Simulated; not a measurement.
# TaN/SiC/TaN: conductance against the thickness of the layer, part 4 of 6

Wanted: T(E), the conductance and its decay constant for TaN/SiC/TaN. Both electrodes are TaN rock salt(111); the barrier is SiC wurtzite(0001) (whole bilayers). In the first transport cell, after relaxation, the nearest pair of electrode and barrier is Ta–C at 2.16 Å, along the normal, at the lower face and Ta–C at 2.63 Å, along the normal, at the upper one. All share a net of side 3.125 Å, which strains the lower electrode by +0.0 % and the barrier by +1.1 %, against typed lattice constants near PBE's. The first steps treat the bulk electrodes alone.

PBE DFT, plane waves, PAW files (the session's first sound run).

So far, transmission at the Fermi level (a spin, zone mean): step 4 (T(E) of the junction) 0.0417. Also channels of the lower lead: step 4 1.88.

### 5. Conductance, atomic planes in the barrier 4, gap between the electrodes 7.3 Å

Level of this step: PBE DFT, plane waves, PAW files; ballistic transmission by layer matching between semi-infinite leads.

System of this step: TaN/SiC/TaN. The cell holds 34 atoms: 16 Ta, 14 N, 2 C and 2 Si. Its edges and angles: a = 3.125 Å, b = 3.125 Å, c = 56.996 Å, α = 90.0°, β = 90.0°, γ = 120.0°. Regions: left electrode, 15 atoms (8 Ta and 7 N); barrier, 4 atoms (2 C and 2 Si); right electrode, 15 atoms (8 Ta and 7 N). Vacuum lies along c.

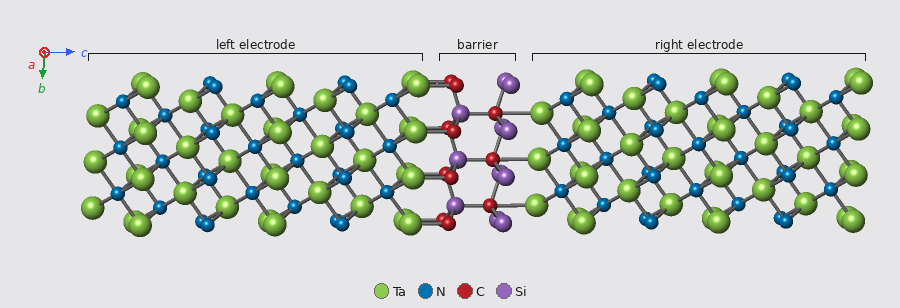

The cell of this step (tantalum green, nitrogen blue, carbon red, silicon purple). Bonds to atoms that aren't drawn are left out. 1×3×1 cells are drawn. Some periodic images of atoms are drawn too.

The conductance needs T(E) within ten thermal energies of the Fermi level, on steps under 1.5 kT, and a finer mesh (30×30), since the current can rest on few wavevectors.

Input file input.yaml:

```yaml
crystal:
  lattice:
    - [3.125, 0.0, 0.0]
    - [-1.5625, 2.7063293868, 0.0]
    - [0.0, 0.0, 56.9958349335]
  atoms:
    - { symbol: Ta, position: [0.33333333, 0.66666667, 0.1228159919] }
    - { symbol: "N", position: [0.66666667, 0.33333333, 0.1451519317] }
    - { symbol: Ta, position: [0.0, 0.0, 0.1674878716] }
    - { symbol: "N", position: [0.33333333, 0.66666667, 0.1898238114] }
    - { symbol: Ta, position: [0.66666667, 0.33333333, 0.2121597513] }
    - { symbol: "N", position: [0.0, 0.0, 0.2344956912] }
    - { symbol: Ta, position: [0.33333333, 0.66666667, 0.256831631] }
    - { symbol: "N", position: [0.66666667, 0.33333333, 0.2791675709] }
    - { symbol: Ta, position: [0.0, 0.0, 0.3015035107] }
    - { symbol: "N", position: [0.33333333, 0.66666667, 0.3238394506] }
    - { symbol: Ta, position: [0.66666667, 0.33333333, 0.3461753905] }
    - { symbol: "N", position: [0.0, 0.0, 0.3685113303] }
    - { symbol: Ta, position: [0.33333333, 0.66666667, 0.3908472702] }
    - { symbol: "N", position: [0.66666667, 0.33333333, 0.41318321] }
    - { symbol: Ta, position: [0.0, 0.0, 0.436473552] }
    - { symbol: C, position: [0.0, 0.0, 0.4743916173] }
    - { symbol: Si, position: [0.33333333, 0.66666667, 0.4837454069] }
    - { symbol: C, position: [0.33333333, 0.66666667, 0.5183283772] }
    - { symbol: Si, position: [0.0, 0.0, 0.5286755238] }
    - { symbol: Ta, position: [0.33333333, 0.66666667, 0.5645517898] }
    - { symbol: "N", position: [0.66666667, 0.33333333, 0.58681679] }
    - { symbol: Ta, position: [0.0, 0.0, 0.6091527298] }
    - { symbol: "N", position: [0.33333333, 0.66666667, 0.6314886697] }
    - { symbol: Ta, position: [0.66666667, 0.33333333, 0.6538246095] }
    - { symbol: "N", position: [0.0, 0.0, 0.6761605494] }
    - { symbol: Ta, position: [0.33333333, 0.66666667, 0.6984964893] }
    - { symbol: "N", position: [0.66666667, 0.33333333, 0.7208324291] }
    - { symbol: Ta, position: [0.0, 0.0, 0.743168369] }
    - { symbol: "N", position: [0.33333333, 0.66666667, 0.7655043088] }
    - { symbol: Ta, position: [0.66666667, 0.33333333, 0.7878402487] }
    - { symbol: "N", position: [0.0, 0.0, 0.8101761886] }
    - { symbol: Ta, position: [0.33333333, 0.66666667, 0.8325121284] }
    - { symbol: "N", position: [0.66666667, 0.33333333, 0.8548480683] }
    - { symbol: Ta, position: [0.0, 0.0, 0.8771840081] }
kpoints:
  mp_grid: { grid: [12, 12, 1] }
scf:
  occupations: { method: fermi_dirac, width: 0.1 }
  max_iter: 150
hamiltonian:
  xc: pbe
output:
  transmission:
    kmesh: [30, 30]
    e_range: [-0.26, 0.27]
    de: 0.0375
    leads: [[6, 8], [26, 28]]
```

Command:

```
$ dft run input.yaml --threads 4 --pin off --max-ram 12288MiB --backend cpu --events-out ev --progress --plain --runs-dir out
```

Numbers of over 12 decimals in the logs are rounded to 6 here.

Output:

```text
[...]
Crystal: 34 atoms, lattice volume = 482.030 Å³
Basis set: ecut = 420 eV, 9359 PW (Γ)
Bands: 181, of which v1, the nominal top of the filled ones, is band 147 counted from 1 (146 counted from 0)
Symmetry: 6 space group operations
[...]
k-points: 19 of 144 (time reversal used)
[...]
SCF iter   1: F=—  HF=-166086.987632 eV  |F-HF|=—  |Δ(HF+E_count)|=         —  Δρ=1.30e-2  dr2=8.03e1  ethr=1.77e-3  ⟨swp⟩=8.4  Hψ=16550  notcnv=0
[...]
SCF iter   9: F=-166086.421281 eV  HF=-166086.421281 eV  |F-HF|=1.73e-8  |Δ(HF+E_count)|=   1.68e-8  Δρ=8.40e-7  dr2=2.03e-8  ethr=3.40e-11  ⟨swp⟩=2.8  Hψ=6274  notcnv=0
SCF 1 converged in 9 iterations: F = -166086.421281 eV  dr2 = 2.03e-8
[...]
transmission: 404 of 4004 steps passed
transmission: 808 of 4004 steps passed
[...]
transmission: 4004 of 4004 steps passed
SCF converged after 9 iterations
Free energy (F): -166086.421281 eV
[...]
Internal energy: -166085.914620 eV  (E = F + TS)
E sigma→0 (E₀):  -166086.167951 eV
Entropy (-TS):   -0.506660 eV (-14.902 meV/atom)
Fermi energy:    14.735266 eV
[...]
--- Band table (eV; the first three rows and the last of 19) ---
  k-point 0: bands = [... 143 lower, 13.5053, 13.6620, 13.6620, 13.6938, 13.7407, 13.7407, 13.7912, 14.0734, ... 30 higher]
  k-point 1: bands = [... 143 lower, 13.5993, 13.7247, 13.7690, 13.8577, 13.9470, 13.9472, 14.0581, 14.1010, ... 30 higher]
  k-point 2: bands = [... 143 lower, 13.8781, 13.9144, 13.9348, 14.1784, 14.2574, 14.3359, 14.4139, 14.4618, ... 30 higher]
  k-point 18: bands = [... 143 lower, 14.4447, 14.4636, 14.5004, 14.7358, 14.8631, 14.8971, 15.1654, 15.1975, ... 30 higher]
--- Transmission ---
  basis      : 73 plane waves across, 44 finite elements along
  points     : 91, standing for a mesh of 30 x 30
  filling    : by the input's occupations and mesh, since the crystals that have channels conduct as metals do. If one of these is a semiconductor, that mesh has misplaced its level
[...]
filled         : 15.6 meV under the level at which it is neutral
    channels       : 1.846667e0 a spin
    conductance    : 1.6785e15 S/m² at 300 K; may be off by some 0.0 % by where its bands' edges are placed, 3.3 % from the k-mesh, 0.0 % from the distance to neutral
    slowest decay  : 0.0251 /Å at (0.3333, 0.3333)
[...]
filled         : 22.2 meV under the level at which it is neutral
    channels       : 1.846667e0 a spin
[...]
slowest decay  : 0.0243 /Å at (0.3333, 0.3333)
  junction   : crystal 0 to crystal 1, 17.06 to 39.69 Å
    transmission   : 1.365398e-1 a spin
    conductance    : 1.3453e14 S/m² at 300 K (1.5314e14 on every other point, 1.3805e14 on every other energy)
    error estimate : 2.6 % from the energy spacing and 1.8 % from band edges of the leads and from resonances (wavevectors taken as independent; lower de), 9.5 % from the k-mesh, 42.2 % from the steps of its leads' Hamiltonians or their offsets (lay more layers), 6.5 % from the distance to neutral
    resistance     : 6.8374e-3 Ω µm² beyond half of each lead's own
```

Run time: 3.3 min. Hardware: 4 threads of Arm Neoverse V1, shared host; peak memory 2.6 GiB.

Numbers from this step:

* free energy: -166086.4213 eV
* Fermi energy: 14.74 eV
* transmission at the Fermi level (a spin, zone mean): 0.1365
* channels of the lower lead: 1.847
* channels of the upper lead: 1.847
* potential step in the lower lead: 21.8 meV
* ballistic conductance of the lower lead: 1.68e15 S/m²
* potential step in the upper lead: 17.8 meV
* ballistic conductance of the upper lead: 1.68e15 S/m²
* junction conductance: 1.35e14 S/m²
* error estimates by source, in the log's order: 2.6, 1.8, 9.5, 42.2, 6.5 %
* resistance-area product beyond the leads: 0.006837 Ω um²

One spin. Transmission, zone mean against energy, zero at the Fermi level:

```tsv
energy (eV)	transmission, zone mean
-0.260	0.169
-0.223	0.175
-0.185	0.196
-0.147	0.220
-0.110	0.225
-0.072	0.213
-0.035	0.164
0.003	0.137
0.040	0.121
0.077	0.125
0.115	0.126
0.152	0.127
0.190	0.116
0.228	0.112
0.265	0.115
```

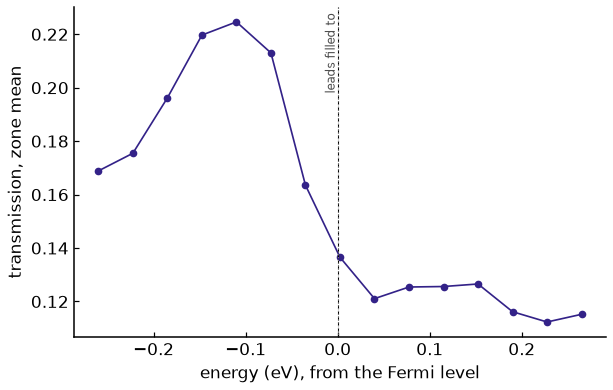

Transmission, zone mean against energy.

One spin. Open channels, zone mean against energy, zero at the Fermi level:

```tsv
energy (eV)	lower lead	upper lead
-0.260	1.83	1.81
-0.223	1.84	1.84
-0.185	1.87	1.87
-0.147	1.83	1.87
-0.110	1.88	1.88
-0.072	1.81	1.82
-0.035	1.83	1.79
0.003	1.85	1.85
0.040	1.86	1.82
0.077	1.81	1.82
0.115	1.82	1.80
0.152	1.88	1.81
0.190	1.86	1.88
0.228	1.86	1.84
0.265	1.87	1.86
```

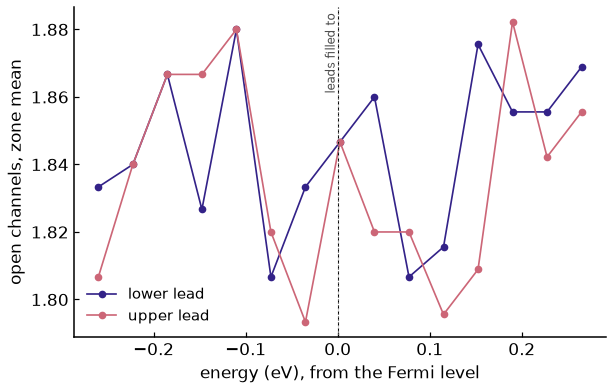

Open channels, zone mean against energy.

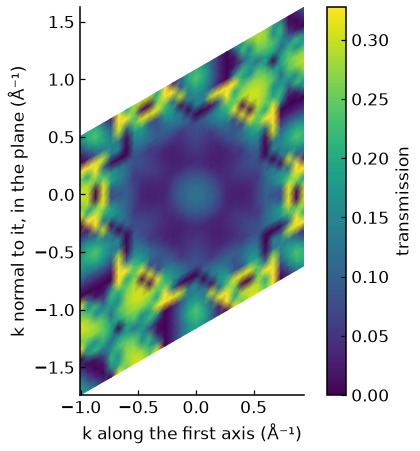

Transmission over k1 and k2. At 0.0025 eV from the Fermi level.

G = 1.3e14 S/m² (1/G = 0.00743 Ω µm²). The largest error estimate is 42 %, from the leads' potential steps. In the worse lead the potential repeats within 22 meV, which the program lets pass, though it still puts 42 % of error on the junction's conductance through them. By hand, Landauer's formula with T at one energy: G = (e²/h) ΣT / A = 3.874e-5 S × 0.273 / 8.457 Å² = 1.3e14 S/m², with T summed over both spins. The printed value averages T over the Fermi window and is 1.1 times this.

### 6. Conductance, 38 atoms

System of this step: TaN/SiC/TaN. The cell holds 38 atoms: 16 Ta, 14 N, 4 C and 4 Si. Its edges and angles: a = 3.125 Å, b = 3.125 Å, c = 62.042 Å, α = 90.0°, β = 90.0°, γ = 120.0°. Regions: left electrode, 15 atoms (8 Ta and 7 N); barrier, 8 atoms (4 C and 4 Si); right electrode, 15 atoms (8 Ta and 7 N). Vacuum lies along c.

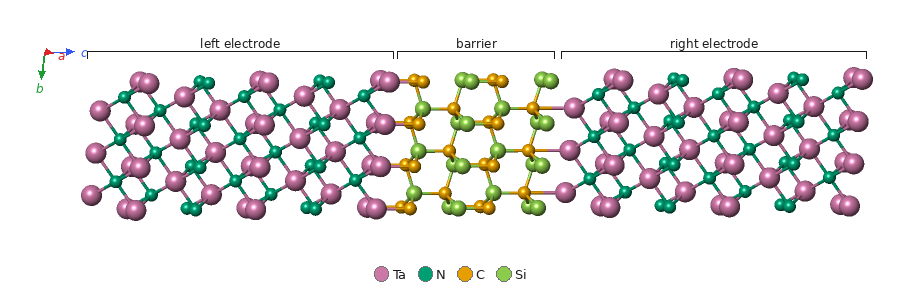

The cell of this step (tantalum pink, nitrogen teal, carbon orange, silicon green). Bonds to atoms that aren't drawn are left out. 1×3×1 cells are drawn. Some periodic images of atoms are drawn too.

Barrier layers are added or taken out in the middle, and the relaxed faces stay.

Input file input.yaml:

```yaml
crystal:
  lattice:
    - [3.125, 0.0, 0.0]
    - [-1.5625, 2.7063293868, 0.0]
    - [0.0, 0.0, 62.0424722372]
  atoms:
    - { symbol: Ta, position: [0.33333333, 0.66666667, 0.112825936] }
    - { symbol: "N", position: [0.66666667, 0.33333333, 0.1333450335] }
    - { symbol: Ta, position: [0.0, 0.0, 0.1538641311] }
    - { symbol: "N", position: [0.33333333, 0.66666667, 0.1743832287] }
    - { symbol: Ta, position: [0.66666667, 0.33333333, 0.1949023262] }
    - { symbol: "N", position: [0.0, 0.0, 0.2154214238] }
    - { symbol: Ta, position: [0.33333333, 0.66666667, 0.2359405214] }
    - { symbol: "N", position: [0.66666667, 0.33333333, 0.256459619] }
    - { symbol: Ta, position: [0.0, 0.0, 0.2769787165] }
    - { symbol: "N", position: [0.33333333, 0.66666667, 0.2974978141] }
    - { symbol: Ta, position: [0.66666667, 0.33333333, 0.3180169117] }
    - { symbol: "N", position: [0.0, 0.0, 0.3385360092] }
    - { symbol: Ta, position: [0.33333333, 0.66666667, 0.3590551068] }
    - { symbol: "N", position: [0.66666667, 0.33333333, 0.3795742044] }
    - { symbol: Ta, position: [0.0, 0.0, 0.4009700714] }
    - { symbol: C, position: [0.0, 0.0, 0.4358038186] }
    - { symbol: Si, position: [0.33333333, 0.66666667, 0.4443967555] }
    - { symbol: C, position: [0.33333333, 0.66666667, 0.4761666898] }
    - { symbol: Si, position: [0.0, 0.0, 0.4852856055] }
    - { symbol: C, position: [0.0, 0.0, 0.5168713403] }
    - { symbol: Si, position: [0.33333333, 0.66666667, 0.5259893873] }
    - { symbol: C, position: [0.33333333, 0.66666667, 0.5575083437] }
    - { symbol: Si, position: [0.0, 0.0, 0.5670138363] }
    - { symbol: Ta, position: [0.33333333, 0.66666667, 0.5999718674] }
    - { symbol: "N", position: [0.66666667, 0.33333333, 0.6204257956] }
    - { symbol: Ta, position: [0.0, 0.0, 0.6409448932] }
    - { symbol: "N", position: [0.33333333, 0.66666667, 0.6614639908] }
    - { symbol: Ta, position: [0.66666667, 0.33333333, 0.6819830883] }
    - { symbol: "N", position: [0.0, 0.0, 0.7025021859] }
    - { symbol: Ta, position: [0.33333333, 0.66666667, 0.7230212835] }
    - { symbol: "N", position: [0.66666667, 0.33333333, 0.743540381] }
    - { symbol: Ta, position: [0.0, 0.0, 0.7640594786] }
    - { symbol: "N", position: [0.33333333, 0.66666667, 0.7845785762] }
    - { symbol: Ta, position: [0.66666667, 0.33333333, 0.8050976738] }
    - { symbol: "N", position: [0.0, 0.0, 0.8256167713] }
    - { symbol: Ta, position: [0.33333333, 0.66666667, 0.8461358689] }
    - { symbol: "N", position: [0.66666667, 0.33333333, 0.8666549665] }
    - { symbol: Ta, position: [0.0, 0.0, 0.887174064] }
kpoints:
  mp_grid: { grid: [12, 12, 1] }
scf:
  occupations: { method: fermi_dirac, width: 0.1 }
  max_iter: 150
hamiltonian:
  xc: pbe
output:
  transmission:
    kmesh: [30, 30]
    e_range: [-0.26, 0.27]
    de: 0.0375
    leads: [[6, 8], [30, 32]]
```

Output:

```text
[...]
Crystal: 38 atoms, lattice volume = 524.711 Å³
Basis set: ecut = 420 eV, 10179 PW (Γ)
Bands: 193, of which v1, the nominal top of the filled ones, is band 155 counted from 1 (154 counted from 0)
Symmetry: 6 space group operations
[...]
k-points: 19 of 144 (time reversal used)
[...]
SCF iter   1: F=—  HF=-167861.111360 eV  |F-HF|=—  |Δ(HF+E_count)|=         —  Δρ=1.27e-2  dr2=8.67e1  ethr=1.77e-3  ⟨swp⟩=7.9  Hψ=17915  notcnv=0  defer=1
[...]
SCF iter  10: F=-167860.498452 eV  HF=-167860.498452 eV  |F-HF|=5.36e-9  |Δ(HF+E_count)|=   1.54e-9  Δρ=6.38e-7  dr2=6.27e-9  ethr=3.23e-11  ⟨swp⟩=14.1  Hψ=11188  notcnv=0
SCF 1 converged in 10 iterations: F = -167860.498452 eV  dr2 = 6.27e-9
[...]
transmission: 458 of 4550 steps passed
transmission: 912 of 4550 steps passed
[...]
transmission: 4550 of 4550 steps passed
SCF converged after 10 iterations
Free energy (F): -167860.498452 eV
[...]
Internal energy: -167859.987477 eV  (E = F + TS)
E sigma→0 (E₀):  -167860.242965 eV
Entropy (-TS):   -0.510975 eV (-13.447 meV/atom)
Fermi energy:    14.396529 eV
[...]
--- Band table (eV; the first three rows and the last of 19) ---
  k-point 0: bands = [... 151 lower, 13.1645, 13.3177, 13.3177, 13.3579, 13.4035, 13.4035, 13.4497, 13.7261, ... 34 higher]
  k-point 1: bands = [... 151 lower, 13.2650, 13.3843, 13.4287, 13.5113, 13.5961, 13.6076, 13.7193, 13.7521, ... 34 higher]
  k-point 2: bands = [... 151 lower, 13.5349, 13.5746, 13.5942, 13.8228, 13.9171, 13.9834, 14.0602, 14.1195, ... 34 higher]
  k-point 18: bands = [... 151 lower, 14.1078, 14.1296, 14.1608, 14.3933, 14.5053, 14.5229, 14.8312, 14.8629, ... 34 higher]
--- Transmission ---
  basis      : 73 plane waves across, 50 finite elements along
  points     : 91, standing for a mesh of 30 x 30
[...]
filled         : 15.0 meV under the level at which it is neutral
    channels       : 1.846667e0 a spin
[...]
slowest decay  : 0.0252 /Å at (0.3333, 0.3333)
[...]
filled         : 21.9 meV under the level at which it is neutral
    channels       : 1.846667e0 a spin
[...]
slowest decay  : 0.0244 /Å at (0.3333, 0.3333)
  junction   : crystal 0 to crystal 1, 17.06 to 44.73 Å
    transmission   : 1.806887e-2 a spin
[...]
resistance     : 5.7752e-2 Ω µm² beyond half of each lead's own
```

The job ended after 4.1 min (4 threads; peak memory 2.9 GiB; 15 min of CPU time).

This step gave:

| Quantity | Value |
| --- | --- |
| free energy | -167860.4985 eV |
| Fermi energy | 14.40 eV |
| transmission at the Fermi level (a spin, zone mean) | 0.01807 |
| potential step in the lower lead | 21.6 meV |
| potential step in the upper lead | 18.4 meV |
| junction conductance | 1.71e13 S/m² |
| error estimates by source, in the log's order | 2.9, 0.5, 20.5, 46.1, 1.8 % |
| resistance-area product beyond the leads | 0.05775 Ω um² |

One spin. Table of transmission, zone mean by energy, zero at the Fermi level:

```tsv
energy (eV)	transmission, zone mean
-0.260	0.0145
-0.223	0.0159
-0.185	0.0173
-0.147	0.0197
-0.110	0.0204
-0.072	0.0192
-0.035	0.0202
0.003	0.0181
0.040	0.0178
0.077	0.0184
0.115	0.0150
0.152	0.00974
0.190	0.00994
0.228	0.00754
0.265	0.00668
```

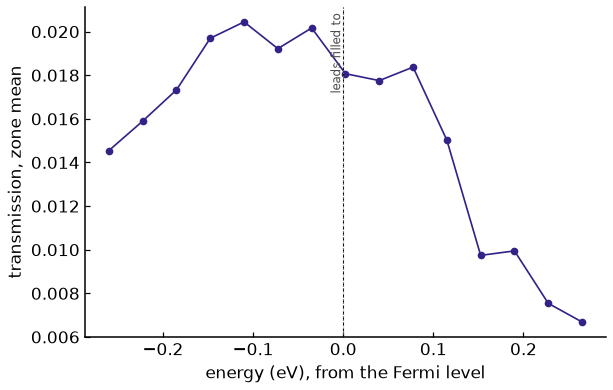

Transmission, zone mean against energy.

One spin. The open channels, zone mean by energy, zero at the Fermi level:

```tsv
energy (eV)	lower lead	upper lead
-0.260	1.83	1.81
-0.223	1.84	1.84
-0.185	1.87	1.87
-0.147	1.83	1.87
-0.110	1.88	1.88
-0.072	1.81	1.82
-0.035	1.83	1.79
0.003	1.85	1.85
0.040	1.85	1.82
0.077	1.81	1.82
0.115	1.82	1.80
0.152	1.88	1.82
0.190	1.86	1.88
0.228	1.86	1.84
0.265	1.87	1.86
```

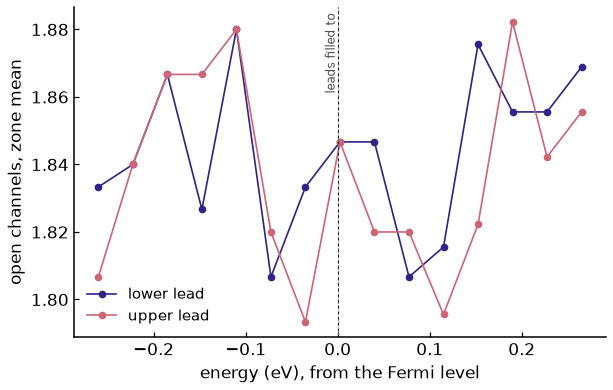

Open channels, zone mean, plotted against energy.

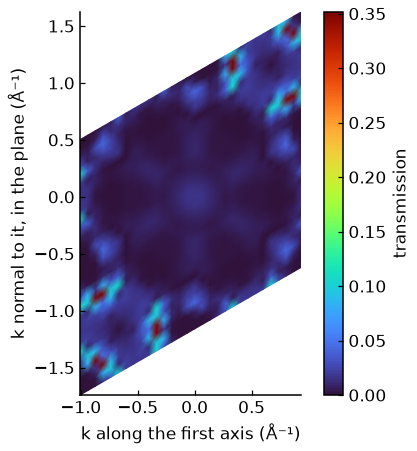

Transmission over k1 and k2. At 0.0025 eV from the Fermi level.

G = 1.7e13 S/m² (1/G = 0.0583 Ω µm²), 0.13 times the step before of this kind. The largest error estimate is 46 %, from the leads' potential steps. In the worse lead the potential repeats within 22 meV, which the program lets pass, though it still puts 46 % of error on the junction's conductance through them.

(Continued in part 5 of 6.)

[Logs are printed without paths, hosts, clocks, repeated set-up lines and the standing remarks that a program may print on its own settings, such as how far it seeks lower states.]

[Hosts, paths, dates, database ids (printed as entryN), source tags and the programs' standing remarks are cut or masked in the printed files.]
